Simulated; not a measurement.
# Energy of CuO along an even scaling of the cell

System: CuO (P6₃/mmc, 4 atoms in the cell).
Method: Kohn-Sham DFT of a periodic cell, PBE, built-in PAW, no spin polarisation.

The 5 runs differ only in the geometry, by an even scaling of the cell at fixed fractional positions. The structure was built on a prototype by a generator; it need not be a known phase.

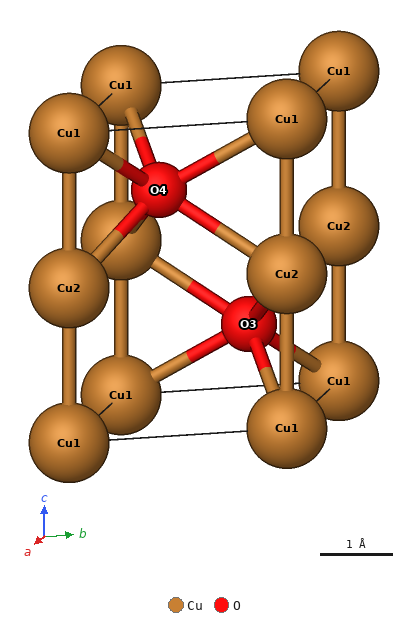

Figure 1. The structure of run 3 (ball-and-stick view of the cell of the calculation, seen slightly off an axis; atoms are numbered from 1 in the order of the input).

## Input of run 3
```yaml
crystal:
  lattice:
    - [3.1581933087, 0.0, 0.0]
    - [-1.5790966543, 2.7350756386, 0.0]
    - [0.0, 0.0, 4.4017482853]
  atoms:
    - { symbol: Cu, position: [0.0, 0.0, 0.0] }
    - { symbol: Cu, position: [0.0, 0.0, 0.5] }
    - { symbol: O, position: [0.3333333333, 0.6666666667, 0.25] }
    - { symbol: O, position: [0.6666666667, 0.3333333333, 0.75] }
hamiltonian:
  xc: pbe
  pseudopotentials: { kind: paw }
kpoints:
  mp_grid: { grid: [10, 10, 6] }
scf:
  occupations: { method: fermi_dirac, width: 0.05 }
output:
  forces: true
  stress: true
  eigenvalues: true
  write_density: true
  write_potential: true
  elf: true
  volumetric_format: npy
```

Command:
```bash
dft run input.yaml --threads 2 --pin off --max-ram 5632MiB --backend cpu --events-out ev --progress --plain --runs-dir out
```

Lattice vectors (Å) and fractional positions of run 3:
```
   3.158193    0.000000    0.000000
  -1.579097    2.735076    0.000000
   0.000000    0.000000    4.401748
Cu  0.000000  0.000000  0.000000
Cu  0.000000  0.000000  0.500000
O   0.333333  0.666667  0.250000
O   0.666667  0.333333  0.750000
```

Run 2 differs from it as follows:
```diff
-    - [3.1581933087, 0.0, 0.0]
-    - [-1.5790966543, 2.7350756386, 0.0]
-    - [0.0, 0.0, 4.4017482853]
+    - [3.1365611688, 0.0, 0.0]
+    - [-1.5682805844, 2.7163416559, 0.0]
+    - [0.0, 0.0, 4.3715983782]
```

## Results, with one run withheld

| run | volume per atom (Å³) | free energy per atom, from the lowest run given (meV) | pressure (GPa) |
| --- | --- | --- | --- |
| 1 | 9.117 | 51.43 | 19.96 |
| 2 | 9.311 | ? | ? |
| 3 | 9.505 | 15.19 | 10.29 |
| 4 | 9.893 | 0.00 | 2.55 |
| 5 | 10.281 | 1.60 | −3.65 |

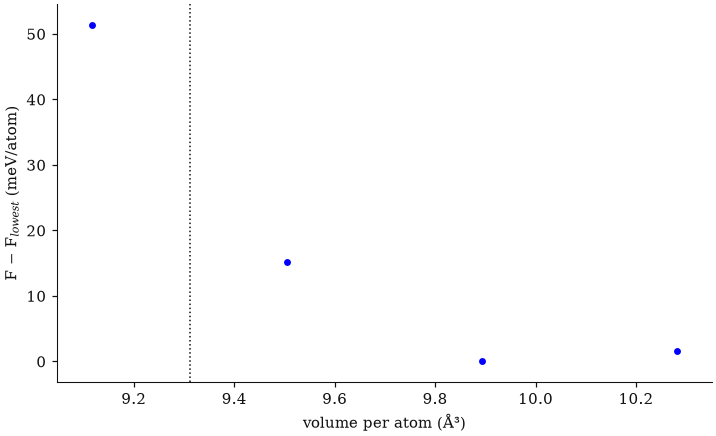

Figure 2. Free energy per atom of the runs given; the dotted line marks run 2.

What should run 2 give?

A quadratic polynomial in V^(−2/3) (the Birch–Murnaghan form), fitted to the 4 runs given, misses them by at most 0.09 meV per atom. With x = V^(−2/3) − 0.22012 Å⁻², it reads F = 5.8867 + 2718.8 x + 2.5814e+05 x² (meV per atom). At run 2 it gives 30.48 meV per atom, and the run itself gives 30.37. The slope of the fit gives a pressure −dF/dV of 14.84 GPa there, and the run prints 14.86 GPa. The fit has its minimum at 10.041 Å³ per atom, where V d²F/dV² gives 169 GPa. Cell shape and fractional positions are held, so this is the stiffness under even scaling; the relaxed bulk modulus wasn't computed.

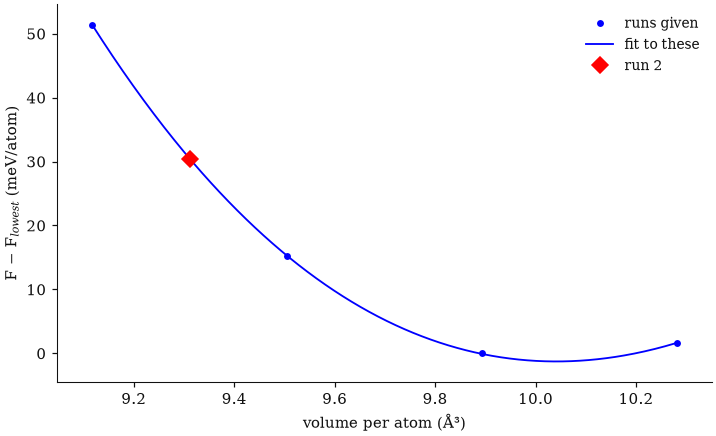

Figure 3. The fit and the withheld run.

## Output, shortened to warnings, some set-up lines, iterations and results (run 2)
```
Basis set: ecut = 420 eV, 723 PW (Γ), exchange–correlation on 48×48×60 points (8 copies of the dense FFT grid, shifted against one another)
Symmetry: 24 space group operations
k-points: 56 of 600
Initial density: superposition of atomic densities (neutral atoms: chi_scale 0, normalization atom), corrected by the library's trained network
[...]
SCF iter   1: F=—  HF=-14380.829932 eV  |F-HF|=—  |Δ(HF+E_count)|=         —  Δρ=9.96e-3  dr2=2.95e-2  ethr=1.77e-3  ⟨swp⟩=5.5  Hψ=5771  notcnv=0
SCF iter   2: F=—  HF=-14380.826412 eV  |F-HF|=—  |Δ(HF+E_count)|=   3.52e-3  Δρ=4.70e-3  dr2=7.27e-3  ethr=5.91e-5  ⟨swp⟩=2.8  Hψ=3072  notcnv=0
SCF iter   3: F=—  HF=-14380.827015 eV  |F-HF|=—  |Δ(HF+E_count)|=   6.03e-4  Δρ=5.77e-3  dr2=7.40e-3  ethr=1.45e-5  ⟨swp⟩=2.0  Hψ=2777  notcnv=0
SCF iter   4: F=—  HF=-14380.825184 eV  |F-HF|=—  |Δ(HF+E_count)|=   1.83e-3  Δρ=1.03e-3  dr2=3.09e-4  ethr=1.45e-5  ⟨swp⟩=2.0  Hψ=2613  notcnv=0
SCF iter   5: F=—  HF=-14380.825121 eV  |F-HF|=—  |Δ(HF+E_count)|=   6.30e-5  Δρ=3.60e-4  dr2=3.05e-5  ethr=6.17e-7  ⟨swp⟩=2.0  Hψ=2517  notcnv=0
SCF iter   6: F=—  HF=-14380.825199 eV  |F-HF|=—  |Δ(HF+E_count)|=   7.73e-5  Δρ=1.99e-5  dr2=5.90e-8  ethr=2.00e-10  ⟨swp⟩=7.1  Hψ=12017  notcnv=0
SCF iter   7: F=-14380.825199 eV  HF=-14380.825199 eV  |F-HF|=1.01e-8  |Δ(HF+E_count)|=   5.71e-8  Δρ=6.32e-6  dr2=1.04e-8  ethr=1.18e-10  ⟨swp⟩=5.5  Hψ=9540  notcnv=0
SCF 1 converged in 7 iterations: F = -14380.825199 eV  dr2 = 1.04e-8
SCF converged after 7 iterations
Free energy (F): -14380.825199 eV
Harris-Foulkes:  -14380.825199 eV  (|F-HF|=1.01e-8)
Internal energy: -14380.798789 eV  (E = F + TS)
E sigma→0 (E₀):  -14380.811994 eV
Entropy (-TS):   -0.026410 eV (-6.603 meV/atom)
Fermi energy:    13.387639 eV
--- Per-component energies (eV) ---
  E_band       = -786.007574
  E_kinetic    = 944.066818
  E_local      = -9468.050167  (includes V_loc(G=0)·N_el)
  E_nonlocal   = 886.047856
  E_hartree    = 4124.065556
  E_xc         = -324.380106
  E_vxc        = -416.541624  (∫ρ·V_xc dr)
  E_paw        = -3644.506955  (= ΣΔE_a)
  E_vpaw       = -979.658476  (= ΣTr[D̂ρ^β])
  E_aug_tail   = 0.005076  (compensation charges beyond the density's cutoff)
  E_ewald      = -6898.046867
  E_smearing   = -0.026410  (= −TS)
  E_closure    = -0.000000  (closes the sum)
  Σ components = -14380.825199   (vs F -14380.825199, Δ=0.00e0)
--- Forces (eV/Å), atoms counted from 1 ---
  atom   1  Cu     0.00000000    -0.00000000     0.00000000
  atom   2  Cu     0.00000000    -0.00000000     0.00000000
  atom   3  O      0.00000000    -0.00000000     0.00000000
  atom   4  O      0.00000000     0.00000000     0.00000000
  max |Σ_I F_I| component: 2.78e-17 eV/Å
--- Stress (GPa, compression-positive) ---
       -2.480739       0.000000       0.000000
        0.000000      -2.480739       0.000000
        0.000000       0.000000      49.527852
  P = ⅓ Tr σ = 14.8555 GPa (148.555 kbar)
```

Notes: The run has no spin polarisation, so a magnetic state may lie lower.

Timing: 5 timed runs behind this (PBE single point; inputs of 4 atoms) took 3.4 to 3.8 s of wall time each (median 3.6 s), on 2 threads of Intel Xeon Platinum 8259CL (Skylake/Cascade Lake). The hosts were shared with other jobs. The program was a development build.
